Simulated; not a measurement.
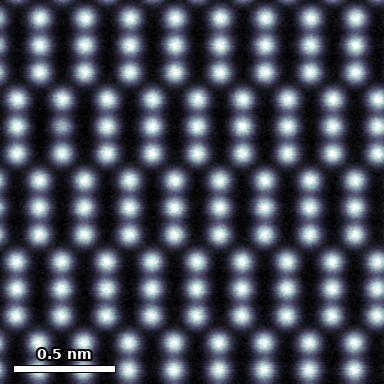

Dark-field STEM-like image of Mo (P6/mmm, No. 191) along [101]. The image is simulated as a sum over atoms of Z^1.8, blurred by a 0.80 Å probe (no channelling). The probe carries 25 % of its weight in a tail 2.5 times as wide. The display is stretched by a gamma of 0.8; percentages refer to the linear signal. Shot noise and a slight drift were added.

The sample is 3 repeats (16.0 Å) thick. One point defect was put into the perfect crystal, without relaxing the atoms around it. Brightness is counted from the darkest point of the image. Host structure: a calculation's starting geometry; the starting structure was generated, so it need not be a known form of this composition.

Q: Where is the defect (in Å from the left and the top edge), and what does its contrast suggest?

A: At about 3 Å from the left and 6 Å from the top. The column is dimmer, which points to a vacancy or a lighter atom. The column holds 3 atoms (Mo) through the sample, and one Mo atom is missing, so its peak drops to about 65 % of that of its equals.

The run behind this (3 atoms in its input) took 4 s on 2 threads (processor not recorded). The program was a development build.
